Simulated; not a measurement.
# Geometry relaxation, with input and output: Tl

The run: geometry relaxation of Tl (2 atoms in the cell). Method and program: DFT, PBE, PAW with the program's default frozen-core files, scalar-relativistic, no spin polarisation.

The structure was built on a prototype by a generator; it need not be a known phase. It belongs to a series of runs on one base structure; here: diamond relaxed, PAW files. Figures and captions count atoms from 1; the log counts them from 0 in places.

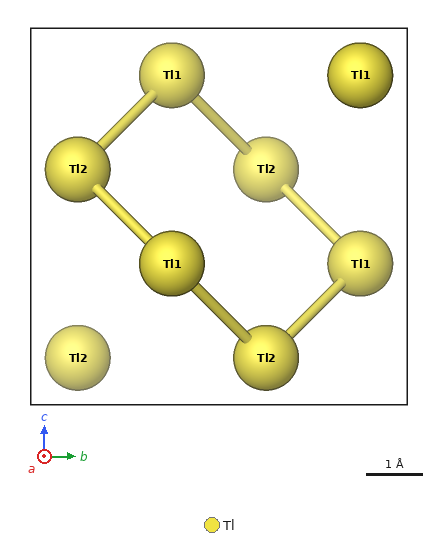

*The starting structure (ball-and-stick view of the cell 4 times as large as that of the calculation, set on its symmetry axes, along the a axis; atoms are numbered from 1 in the order of the input).*

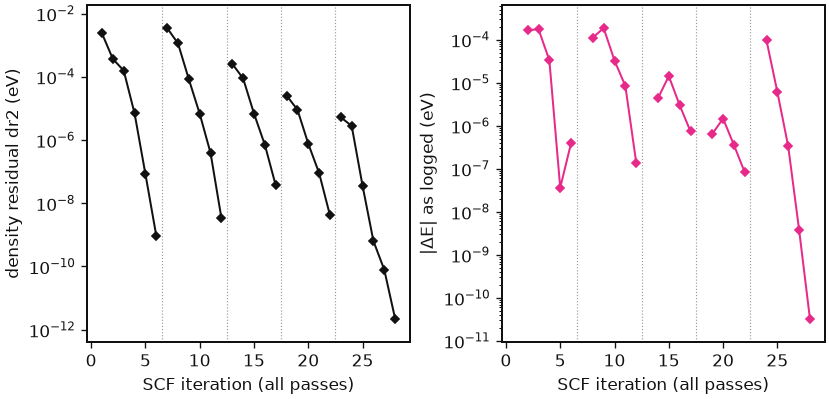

*Convergence of the self-consistent field: density residual dr2 and size of the energy change against the SCF iteration. The dotted lines part the SCF passes of the relaxation: geometry steps, rejected trials and re-solves on a re-selected basis.*

The 5 passes take 5 to 6 iterations each, 28 in all.

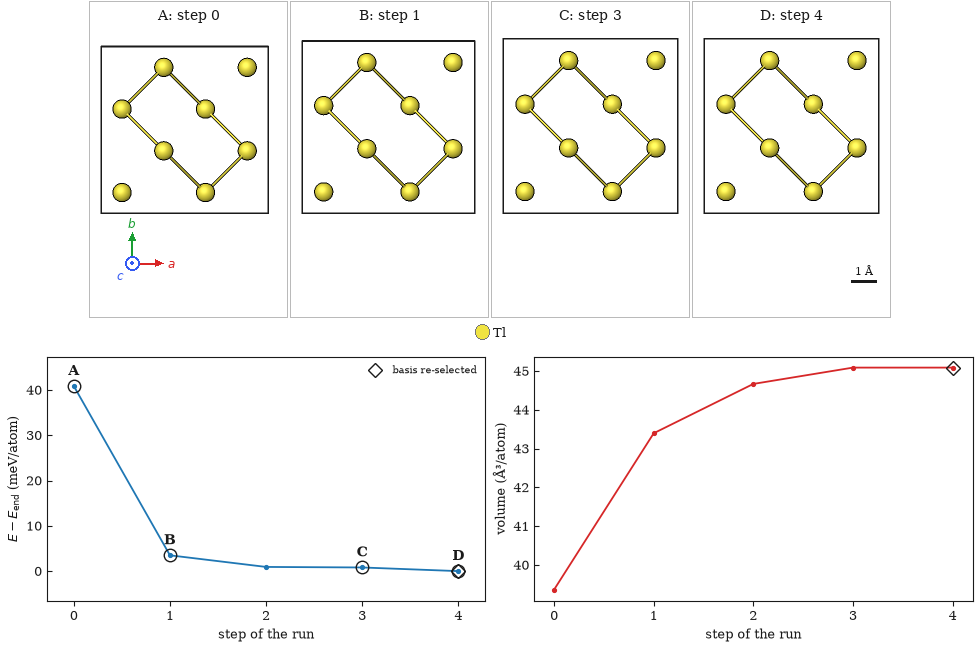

*Frames of the relaxation (ball-and-stick view of the cell 4 times as large as that of the calculation, set on its symmetry axes, along the c axis) above the curves, on which the letters mark them (the first geometry is step 0 here and step 1 in the log).*

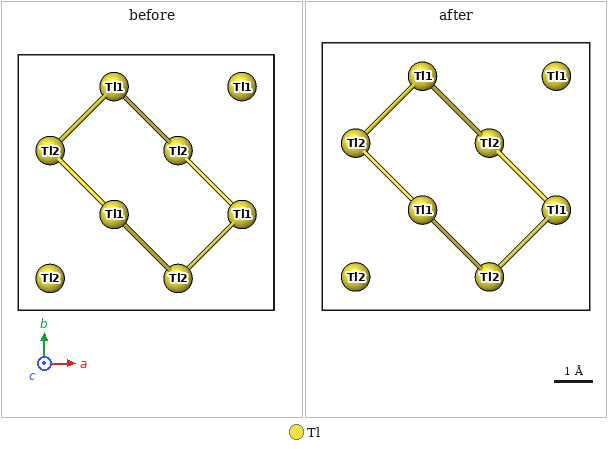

*Before (left) and after (right) the relaxation, at one scale (ball-and-stick view of the cell 4 times as large as that of the calculation, set on its symmetry axes, along the c axis).*

The atoms keep their places relative to the cell (all moves are under 0.005 Å). Cell: a = b = c 6.803 → 7.118 Å (+4.6 %). Volume +14.5 %. Among the contacts that change: Tl1–Tl2 2.946 → 3.082 Å. The space group stays Fd-3m (No. 227). The energy falls by 40.0 meV per atom in 3 geometry steps. All forces vanish by symmetry, so only the cell relaxes. Pressure: 2.66 GPa at the start and −0.01 GPa at the end. A last SCF at the same geometry on a re-selected plane-wave basis shifts the energy by −0.8 meV per atom. (Atoms are counted from 1 in the order of the input.)

These pictures come from the run below.

**Input**
```yaml
crystal:
  lattice:
    - [0.0, 3.4017220227, 3.4017220227]
    - [3.4017220227, 0.0, 3.4017220227]
    - [3.4017220227, 3.4017220227, 0.0]
  atoms:
    - { symbol: Tl, position: [-0.125, -0.125, -0.125] }
    - { symbol: Tl, position: [0.125, 0.125, 0.125] }
kpoints:
  mp_grid: { grid: [11, 11, 11] }
scf:
  occupations: { method: fermi_dirac, width: 0.05 }
hamiltonian:
  xc: pbe
  pseudopotentials: { kind: paw }
output:
  forces: true
  stress: true
relax:
  f_tol: 0.005
  max_steps: 40
  cell: {}
```

Launched with:
```bash
dft run input.yaml --threads 1 --pin off --max-ram 3072MiB --backend cpu --events-out ev --progress --plain --runs-dir out
```

**Log**
```
Engine: dft, aarch64-unknown-linux-gnu
Pseudopotentials: kind: paw
Pseudopotential: Tl, paw, valence charge 13, recommended cutoff 420 eV (normal), Tl.paw
Functional definition: PBE
  parameter kappa = 0.804
  parameter beta = 0.06672455060314922
  exchange = pbe_x(kappa = kappa, mu = beta*pi^2/3)
  correlation = pbe_c(beta = beta)
Crystal: 2 atoms, lattice volume = 78.727 Å³
Basis set: ecut = 420 eV, 1471 PW (Γ), exchange–correlation on 72×72×72 points (8 copies of the dense FFT grid, shifted against one another)
Bands: 17, of which v1, the nominal top of the filled ones, is band 13 counted from 1 (12 counted from 0)
Symmetry: 48 space group operations
Space group: Fd-3m (ITA 227), of the structure as read, at distance tolerance 4.3e-5 Å
k-points: 56 of 1331
Non-local potential: Tl, projectors of the file, l = 0: 2, l = 1: 2, l = 2: 2, l = 3: 1
PAW form: soft (Blöchl's): semilocal exchange-correlation on the pseudo side does not see the compensation charge
PAW one-centre angular grid: Tl, 590 points (default); XC on 64 Gauss nodes
Initial density: superposition of atomic densities (neutral atoms: chi_scale 0, normalization atom), corrected by the library's trained network
Initial wavefunctions: pseudopotential atomic-orbital guess
Functional: x = pbe(κ = 0.804, μ = 0.2195149727645171), c = pbe(β = 0.06672455060314922)
SCF iter   1: F=—  HF=-22887.475003 eV  |F-HF|=—  |Δ(HF+E_count)|=         —  Δρ=1.37e-3  dr2=2.35e-3  ethr=1.77e-3  ⟨swp⟩=5.9  Hψ=5057  notcnv=0
preconditioner: auto → LDOS  [metal: Δε(μ)=0.023 eV  Ē_g=13.407 eV  σ=0.050 eV  W_gap=0.12  n_scr=14 (ndim 8)  ℏωp=21.3 eV  f_vac=0.096  D(μ)=1.70/eV (n_scr^D=14)  β→1.0]
SCF iter   2: F=—  HF=-22887.475167 eV  |F-HF|=—  |Δ(HF+E_count)|=   1.65e-4  Δρ=5.80e-4  dr2=3.66e-4  ethr=9.03e-6  ⟨swp⟩=2.0  Hψ=2323  notcnv=0
SCF iter   3: F=—  HF=-22887.475344 eV  |F-HF|=—  |Δ(HF+E_count)|=   1.77e-4  Δρ=3.74e-4  dr2=1.57e-4  ethr=1.41e-6  ⟨swp⟩=2.0  Hψ=1666  notcnv=0
SCF iter   4: F=—  HF=-22887.475310 eV  |F-HF|=—  |Δ(HF+E_count)|=   3.33e-5  Δρ=1.04e-4  dr2=6.93e-6  ethr=6.05e-7  ⟨swp⟩=2.0  Hψ=1668  notcnv=0  defer=2
SCF iter   5: F=—  HF=-22887.475310 eV  |F-HF|=—  |Δ(HF+E_count)|=   3.65e-8  Δρ=1.30e-5  dr2=8.37e-8  ethr=2.67e-8  ⟨swp⟩=2.1  Hψ=1665  notcnv=0  defer=2
SCF iter   6: F=-22887.475311 eV  HF=-22887.475311 eV  |F-HF|=6.42e-9  |Δ(HF+E_count)|=   3.95e-7  Δρ=1.33e-6  dr2=9.40e-10  ethr=3.22e-10  ⟨swp⟩=3.0  Hψ=3695  notcnv=0
SCF 1 converged in 6 iterations: F = -22887.475311 eV  dr2 = 9.40e-10
  greatest PAW one-centre occupation: 0.962 electrons in one spin orbital (limit 2), on the Tl atom at site 1 (counted from 0), in its partial waves of l = 2
relax step   1: F+E_penalty+E_count = -22887.47531084 eV  Δ(F+E_penalty+E_count) = +0.000e0 eV  max|allowed force component| = 6.939e-18 eV/Å  Δτ_max = 0.0000 Å  P = +2.658 GPa  Ω = 78.727 Å³  (6 SCF iters, dr2 threshold 1.00e-7 eV, accepted)
Crystal: 2 atoms, lattice volume = 86.789 Å³
Basis set: ecut = 420 eV, 1687 PW (Γ), exchange–correlation on 72×72×72 points (8 copies of the dense FFT grid, shifted against one another)
Initial density: handed on by an earlier stage of this run
Initial wavefunctions: those handed on with the density
iter 1 solved again at ethr=1.10e-5 eV; its pass at ethr=3.10e-3 eV (dr2=2.87e-3 eV) is discarded
SCF iter   1: F=—  HF=-22887.550278 eV  |F-HF|=—  |Δ(HF+E_count)|=         —  Δρ=1.96e-3  dr2=3.47e-3  ethr=1.10e-5  ⟨swp⟩=2.2  Hψ=6510  notcnv=0
preconditioner: auto → LDOS  [metal: Δε(μ)=0.007 eV  Ē_g=13.136 eV  σ=0.050 eV  W_gap=0.03  n_scr=14 (ndim 8)  ℏωp=20.3 eV  f_vac=0.118  D(μ)=2.19/eV (n_scr^D=14)  β→1.0]
SCF iter   2: F=—  HF=-22887.550166 eV  |F-HF|=—  |Δ(HF+E_count)|=   1.12e-4  Δρ=1.26e-3  dr2=1.14e-3  ethr=1.10e-5  ⟨swp⟩=2.0  Hψ=1683  notcnv=0
SCF iter   3: F=—  HF=-22887.549979 eV  |F-HF|=—  |Δ(HF+E_count)|=   1.87e-4  Δρ=3.03e-4  dr2=8.30e-5  ethr=4.37e-6  ⟨swp⟩=2.0  Hψ=1676  notcnv=0
SCF iter   4: F=—  HF=-22887.550012 eV  |F-HF|=—  |Δ(HF+E_count)|=   3.29e-5  Δρ=7.97e-5  dr2=6.76e-6  ethr=3.19e-7  ⟨swp⟩=2.0  Hψ=1677  notcnv=0
SCF iter   5: F=—  HF=-22887.550020 eV  |F-HF|=—  |Δ(HF+E_count)|=   8.42e-6  Δρ=1.24e-5  dr2=3.85e-7  ethr=2.60e-8  ⟨swp⟩=3.0  Hψ=1731  notcnv=0
SCF iter   6: F=-22887.550021 eV  HF=-22887.550021 eV  |F-HF|=3.82e-9  |Δ(HF+E_count)|=   1.39e-7  Δρ=1.60e-6  dr2=3.39e-9  ethr=7.69e-10  ⟨swp⟩=4.0  Hψ=2800  notcnv=0
SCF 2 converged in 6 iterations: F = -22887.550021 eV  dr2 = 3.39e-9
relax step   2: F+E_penalty+E_count = -22887.55002056 eV  Δ(F+E_penalty+E_count) = -7.471e-2 eV  max|allowed force component| = 2.313e-17 eV/Å  Δτ_max = 0.0000 Å  P = +0.579 GPa  Ω = 86.789 Å³  energy of the carried Pulay correction = -1.558e-3 eV  (6 SCF iters, dr2 threshold 2.00e-7 eV, accepted)
Crystal: 2 atoms, lattice volume = 89.332 Å³
Basis set: ecut = 420 eV, 1807 PW (Γ), exchange–correlation on 72×72×72 points (8 copies of the dense FFT grid, shifted against one another)
iter 1 solved again at ethr=9.11e-7 eV; its pass at ethr=3.10e-3 eV (dr2=2.37e-4 eV) is discarded
SCF iter   1: F=—  HF=-22887.555169 eV  |F-HF|=—  |Δ(HF+E_count)|=         —  Δρ=5.29e-4  dr2=2.56e-4  ethr=9.11e-7  ⟨swp⟩=2.5  Hψ=6134  notcnv=0
preconditioner: auto → LDOS  [metal: Δε(μ)=0.006 eV  Ē_g=13.012 eV  σ=0.050 eV  W_gap=0.03  n_scr=14 (ndim 8)  ℏωp=20.0 eV  f_vac=0.121  D(μ)=2.30/eV (n_scr^D=14)  β→1.0]
SCF iter   2: F=—  HF=-22887.555165 eV  |F-HF|=—  |Δ(HF+E_count)|=   4.35e-6  Δρ=3.42e-4  dr2=8.84e-5  ethr=9.11e-7  ⟨swp⟩=2.0  Hψ=1677  notcnv=0
SCF iter   3: F=—  HF=-22887.555151 eV  |F-HF|=—  |Δ(HF+E_count)|=   1.43e-5  Δρ=8.49e-5  dr2=6.84e-6  ethr=3.40e-7  ⟨swp⟩=2.0  Hψ=1676  notcnv=0
SCF iter   4: F=—  HF=-22887.555154 eV  |F-HF|=—  |Δ(HF+E_count)|=   3.02e-6  Δρ=2.35e-5  dr2=7.04e-7  ethr=2.63e-8  ⟨swp⟩=2.0  Hψ=1676  notcnv=0
SCF iter   5: F=-22887.555154 eV  HF=-22887.555154 eV  |F-HF|=8.14e-9  |Δ(HF+E_count)|=   7.39e-7  Δρ=3.73e-6  dr2=3.68e-8  ethr=7.69e-10  ⟨swp⟩=4.1  Hψ=3366  notcnv=0
SCF 3 converged in 5 iterations: F = -22887.555154 eV  dr2 = 3.68e-8
relax step   3: F+E_penalty+E_count = -22887.55515434 eV  Δ(F+E_penalty+E_count) = -5.134e-3 eV  max|allowed force component| = 2.313e-17 eV/Å  Δτ_max = 0.0000 Å  P = +0.137 GPa  Ω = 89.332 Å³  energy of the carried Pulay correction = -2.000e-3 eV  (5 SCF iters, dr2 threshold 2.00e-7 eV, accepted)
Crystal: 2 atoms, lattice volume = 90.173 Å³
iter 1 solved again at ethr=7.97e-8 eV; its pass at ethr=3.10e-3 eV (dr2=2.07e-5 eV) is discarded
SCF iter   1: F=—  HF=-22887.555389 eV  |F-HF|=—  |Δ(HF+E_count)|=         —  Δρ=1.67e-4  dr2=2.54e-5  ethr=7.97e-8  ⟨swp⟩=2.9  Hψ=6043  notcnv=0
preconditioner: auto → LDOS  [metal: Δε(μ)=0.034 eV  Ē_g=12.974 eV  σ=0.050 eV  W_gap=0.16  n_scr=14 (ndim 8)  ℏωp=19.9 eV  f_vac=0.122  D(μ)=2.33/eV (n_scr^D=14)  β→1.0]
SCF iter   2: F=—  HF=-22887.555389 eV  |F-HF|=—  |Δ(HF+E_count)|=   6.47e-7  Δρ=1.08e-4  dr2=9.15e-6  ethr=7.97e-8  ⟨swp⟩=2.0  Hψ=1677  notcnv=0
SCF iter   3: F=—  HF=-22887.555388 eV  |F-HF|=—  |Δ(HF+E_count)|=   1.47e-6  Δρ=2.77e-5  dr2=7.61e-7  ethr=3.52e-8  ⟨swp⟩=2.0  Hψ=1677  notcnv=0
SCF iter   4: F=—  HF=-22887.555388 eV  |F-HF|=—  |Δ(HF+E_count)|=   3.58e-7  Δρ=7.88e-6  dr2=8.93e-8  ethr=2.93e-9  ⟨swp⟩=2.0  Hψ=1674  notcnv=0
SCF iter   5: F=-22887.555388 eV  HF=-22887.555388 eV  |F-HF|=9.50e-10  |Δ(HF+E_count)|=   8.24e-8  Δρ=1.25e-6  dr2=4.12e-9  ethr=1.81e-10  ⟨swp⟩=4.0  Hψ=3360  notcnv=0
SCF 4 converged in 5 iterations: F = -22887.555388 eV  dr2 = 4.12e-9
  greatest PAW one-centre occupation: 0.963 electrons in one spin orbital (limit 2), on the Tl atom at site 1 (counted from 0), in its partial waves of l = 2
relax step   4: F+E_penalty+E_count = -22887.55538846 eV  Δ(F+E_penalty+E_count) = -2.341e-4 eV  max|allowed force component| = 3.238e-17 eV/Å  Δτ_max = 0.0000 Å  P = +0.007 GPa  Ω = 90.173 Å³  energy of the carried Pulay correction = -2.142e-3 eV  (5 SCF iters, dr2 threshold 4.70e-8 eV, accepted)
Initial wavefunctions: pseudopotential atomic-orbital guess (no wavefunctions were taken with the density)
iter 1 solved again at ethr=4.84e-8 eV; its pass at ethr=3.10e-3 eV (dr2=1.26e-5 eV) is discarded
SCF iter   1: F=—  HF=-22887.556908 eV  |F-HF|=—  |Δ(HF+E_count)|=         —  Δρ=1.71e-4  dr2=5.23e-6  ethr=4.84e-8  ⟨swp⟩=3.0  Hψ=7515  notcnv=0
preconditioner: auto → LDOS  [metal: Δε(μ)=0.034 eV  Ē_g=12.970 eV  σ=0.050 eV  W_gap=0.16  n_scr=14 (ndim 8)  ℏωp=19.9 eV  f_vac=0.121  D(μ)=2.34/eV (n_scr^D=14)  β→1.0]
SCF iter   2: F=—  HF=-22887.557005 eV  |F-HF|=—  |Δ(HF+E_count)|=   9.66e-5  Δρ=6.17e-5  dr2=2.77e-6  ethr=2.01e-8  ⟨swp⟩=2.0  Hψ=1677  notcnv=0
SCF iter   3: F=—  HF=-22887.556999 eV  |F-HF|=—  |Δ(HF+E_count)|=   6.12e-6  Δρ=1.06e-5  dr2=3.56e-8  ethr=1.06e-8  ⟨swp⟩=2.1  Hψ=1653  notcnv=0
SCF iter   4: F=—  HF=-22887.556999 eV  |F-HF|=—  |Δ(HF+E_count)|=   3.32e-7  Δρ=1.24e-6  dr2=6.38e-10  ethr=1.37e-10  ⟨swp⟩=2.0  Hψ=1678  notcnv=0
SCF iter   5: F=—  HF=-22887.556999 eV  |F-HF|=—  |Δ(HF+E_count)|=   3.84e-9  Δρ=1.76e-7  dr2=7.86e-11  ethr=2.45e-12  ⟨swp⟩=3.0  Hψ=1728  notcnv=0
SCF iter   6: F=-22887.556999 eV  HF=-22887.556999 eV  |F-HF|=3.64e-12  |Δ(HF+E_count)|=  3.27e-11  Δρ=3.82e-8  dr2=2.22e-12  ethr=1.00e-12  ⟨swp⟩=5.4  Hψ=4132  notcnv=0
SCF 5 converged in 6 iterations: F = -22887.556999 eV  dr2 = 2.22e-12
relax step   5: F+E_penalty+E_count = -22887.55699900 eV  Δ(F+E_penalty+E_count) = -1.611e-3 eV  max|allowed force component| = 5.089e-17 eV/Å  Δτ_max = 0.0000 Å  P = -0.011 GPa  Ω = 90.173 Å³  stress off target by 1.05e-2 GPa  SCF on the basis re-selected at this cell (its energy is not comparable with the rows above)  (6 SCF iters)
basis re-selected at this cell: Δ(F+E_penalty+E_count) = -1.611e-3 eV, ΔP = -0.018 GPa vs the last step (what re-selecting the basis moved, of the pressure what is left beyond the Pulay correction that the steps carried, after the strain that the cell walked since its last selection, with what the two solves' SCF thresholds leave and, on support functions, any second-order correction that the steps lacked; it is no measure of the basis error at this ecutwfc). This SCF's stress stands 1.05e-2 GPa from its target on what of the cell is left free (relax.cell.stress_tol is 5.00e-2 GPa) and its largest allowed force component is 5.09e-17 eV/Å (relax.f_tol is 5.00e-3 eV/Å): within both
SCF converged after 6 iterations
Free energy (F): -22887.556999 eV
Harris-Foulkes:  -22887.556999 eV  (|F-HF|=3.64e-12)
Internal energy: -22887.538716 eV  (E = F + TS)
E sigma→0 (E₀):  -22887.547857 eV
Entropy (-TS):   -0.018283 eV (-9.142 meV/atom)
Fermi energy:    5.135670 eV
--- Per-component energies (eV) ---
  E_band       = -120.989843
  E_kinetic    = 665.752759
  E_local      = -2522.024356  (includes V_loc(G=0)·N_el)
  E_nonlocal   = 634.120235
  E_hartree    = 964.509576
  E_xc         = -459.837544
  E_vxc        = -282.064280  (∫ρ·V_xc dr)
  E_paw        = -20328.482750  (= ΣΔE_a)
  E_vpaw       = -545.793464  (= ΣTr[D̂ρ^β])
  E_aug_tail   = 0.000067  (compensation charges beyond the density's cutoff)
  E_ewald      = -1841.576703
  E_smearing   = -0.018283  (= −TS)
  E_closure    = 0.000000  (closes the sum)
  Σ components = -22887.556999   (vs F -22887.556999, Δ=0.00e0)
--- Forces (eV/Å), atoms counted from 1 ---
  atom   1  Tl     0.00000000    -0.00000000     0.00000000
  atom   2  Tl    -0.00000000     0.00000000    -0.00000000
  max |Σ_I F_I| component: 2.31e-18 eV/Å
--- Stress (GPa, compression-positive) ---
       -0.010506       0.000000      -0.000000
        0.000000      -0.010506       0.000000
       -0.000000       0.000000      -0.010506
  P = ⅓ Tr σ = -0.0105 GPa (-0.105 kbar)
--- Relaxed structure (4 steps of the walk, 4 accepted, 1 SCFs on fresh bases) ---
  F+E_penalty+E_count = -22887.55699900 eV   max|allowed force component| = 5.089e-17 eV/Å   (the final SCF, on the basis selected at the relaxed cell)
  cell:  # Å, volume = 90.1733 Å³
    - [-1.898026197919629e-33, 3.559175393802698, 3.559175393802698]
    - [3.559175393802698, -2.3056557292192327e-33, 3.559175393802698]
    - [3.559175393802698, 3.559175393802698, -2.038148813158236e-34]
  atoms:
    - { symbol: Tl, position: [-0.125, -0.125, -0.125] }
    - { symbol: Tl, position: [0.125, 0.125, 0.125] }
```

**Trajectory as extended XYZ (Å, eV, eV/Å), 5 frames, from step=1 to step=5**
```
2
Lattice="0.0000 3.4017 3.4017 3.4017 0.0000 3.4017 3.4017 3.4017 0.0000" Properties=species:S:1:pos:R:3:forces:R:3 step=1 energy=-22887.47531 pressure_GPa=2.66
Tl   -0.8504   -0.8504   -0.8504    0.0000   0.0000   0.0000
Tl    0.8504    0.8504    0.8504    0.0000   0.0000   0.0000
2
Lattice="0.0000 3.5141 3.5141 3.5141 0.0000 3.5141 3.5141 3.5141 0.0000" Properties=species:S:1:pos:R:3:forces:R:3 step=2 energy=-22887.55002 pressure_GPa=0.58
Tl   -0.8785   -0.8785   -0.8785    0.0000   0.0000   0.0000
Tl    0.8785    0.8785    0.8785    0.0000   0.0000   0.0000
2
Lattice="0.0000 3.5481 3.5481 3.5481 0.0000 3.5481 3.5481 3.5481 0.0000" Properties=species:S:1:pos:R:3:forces:R:3 step=3 energy=-22887.55515 pressure_GPa=0.14
Tl   -0.8870   -0.8870   -0.8870    0.0000   0.0000   0.0000
Tl    0.8870    0.8870    0.8870    0.0000   0.0000   0.0000
2
Lattice="0.0000 3.5592 3.5592 3.5592 0.0000 3.5592 3.5592 3.5592 0.0000" Properties=species:S:1:pos:R:3:forces:R:3 step=4 energy=-22887.55539 pressure_GPa=0.01
Tl   -0.8898   -0.8898   -0.8898    0.0000   0.0000   0.0000
Tl    0.8898    0.8898    0.8898    0.0000   0.0000   0.0000
2
Lattice="0.0000 3.5592 3.5592 3.5592 0.0000 3.5592 3.5592 3.5592 0.0000" Properties=species:S:1:pos:R:3:forces:R:3 step=5 energy=-22887.55700 pressure_GPa=-0.01
Tl   -0.8898   -0.8898   -0.8898    0.0000   0.0000   0.0000
Tl    0.8898    0.8898    0.8898    0.0000   0.0000   0.0000
```

**Summary**

| quantity | value |
| --- | --- |
| outcome | converged |
| space group (tolerance 0.01 Å) | Fd-3m (227) |
| electrons treated | 26 |
| free energy | −22887.5570 eV |
| Fermi energy | 5.136 eV |
| pressure | −0.01 GPa |
| final volume | 90.17 Å³ |
| largest force (length of the vector) at the end | under 0.001 eV/Å |
| final cell | a = 5.033 Å, b = 5.033 Å, c = 5.033 Å, α = 60.00°, β = 60.00°, γ = 60.00° |
| hardware | 1 thread of Arm Neoverse V1, 24 GiB of memory available, shared host |
| wall time | 20 s |
| peak memory | 0.38 GiB |

**Remarks**

Spin–orbit coupling is left out, which matters for Tl.
